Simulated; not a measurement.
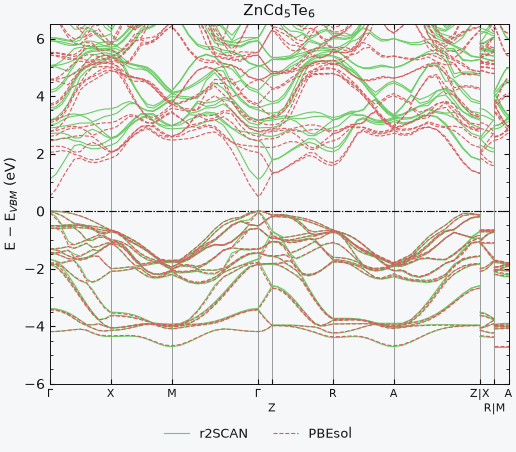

Band structures of ZnCd₅Te₆, space group P-4m2 (No. 115), 12 atoms in the cell, by two methods on the same cell. Each is counted from its own valence-band top.

**How do the methods compare?**

r2SCAN gives a gap of 1.11 eV along the path and PBEsol gives a gap of 0.51 eV along the path. Over the top 3 filled bands the two differ by 0.01 eV on average.

Settings. r2SCAN: DFT r2SCAN, scalar-relativistic, plane waves, PAW, no spin polarisation, 6×6×2 k mesh, 500 eV cutoff. PBEsol: DFT PBEsol, scalar-relativistic, plane waves, PAW, no spin polarisation, 6×6×2 k mesh, 420 eV cutoff.

The structure is an invented one, so it need not be a known or stable phase. Spin-orbit coupling is left out, which matters for Te.

Run times: of two timed runs behind this (inputs of 12 atoms), the shorter needed 5.1 min of wall time and the longer 7.8 min, on one thread of Intel Xeon 6975P-C (Granite Rapids). The hosts were shared, so the times are rough. The program was a development build.
